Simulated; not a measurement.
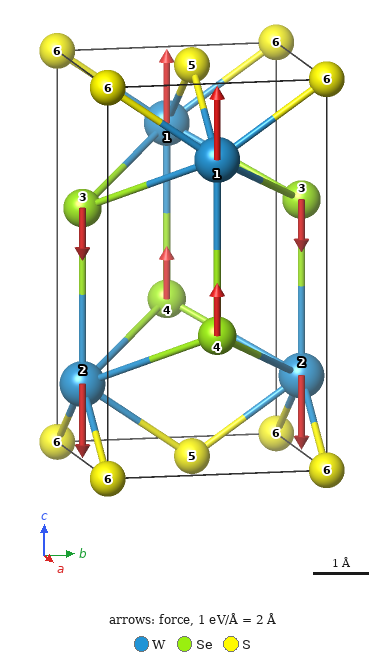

Starting geometry of a crystal of WSeS (built on the CaClF-129 type type) with the computed forces as red arrows. The picture is a ball-and-stick view of the cell of the calculation, seen slightly off an axis.

These are results of DFT, PBEsol, plane waves, PAW, not measurements.

Input
```yaml
crystal:
  lattice:
    - [4.11469074, 0.0, 0.0]
    - [0.0, 4.11469074, 0.0]
    - [0.0, 0.0, 7.263127]
  atoms:
    - { symbol: W, position: [0.0, 0.5, 0.80483219] }
    - { symbol: W, position: [0.5, 0.0, 0.19516781] }
    - { symbol: Se, position: [0.5, 0.0, 0.64509582] }
    - { symbol: Se, position: [0.0, 0.5, 0.35490418] }
    - { symbol: S, position: [0.5, 0.5, 0.0] }
    - { symbol: S, position: [0.0, 0.0, 0.0] }
kpoints:
  mp_grid: { grid: [6, 6, 4] }
hamiltonian:
  xc: pbesol
scf:
  occupations: { method: fermi_dirac, width: 0.03 }
relax:
  f_tol: 0.01
  cell: {}
  max_steps: 120
```

Command:
```bash
dft run input.yaml --threads 2 --pin off --max-ram 2211MiB --backend cpu --events-out ev --progress --plain --runs-dir out
```

Is this structure relaxed? If not, where do the atoms go?

Answer. It isn't relaxed: the largest force vector, on W atoms, is 0.69 eV/Å. The final displacements have little in common with the starting forces (cosine between the two patterns 0.03). The energy falls by 294 meV per atom in 6 accepted moves (7 points after the start). Largest force component: 0.69 eV/Å at the start, 0.004 eV/Å at the end. The pressure goes from −18.19 to 0.00 GPa. At 1 point the geometry stayed and the basis and grid were re-selected for the new cell (energy shift of 0.4 meV per atom at most each time). The largest moves relative to the cell, 0.17 Å, are those of Se3 and Se4. Se3 goes along −c. Largest moves by element: Se 0.17 Å, W 0.12 Å. S stays in place. The drawn cell changes as follows: a = b 4.115 → 3.935 Å (−4.4 %), c 7.263 → 6.498 Å (−10.5 %); the volume changes by −18.2 %. Among the contacts that change: W1–Se4 3.268 → 2.633 Å, Se3–Se4 3.593 → 3.178 Å, W1–Se3 3.132 → 2.991 Å, W1–S5 2.498 → 2.406 Å. The space group stays P4/nmm (No. 129).

Run time: the PBEsol relaxation behind this (6 atoms in its input) took 12 s of wall time on 2 threads of AMD EPYC 9R45 (Zen 5), with a peak memory of 0.53 GiB. The host was shared, and the program was a development build.
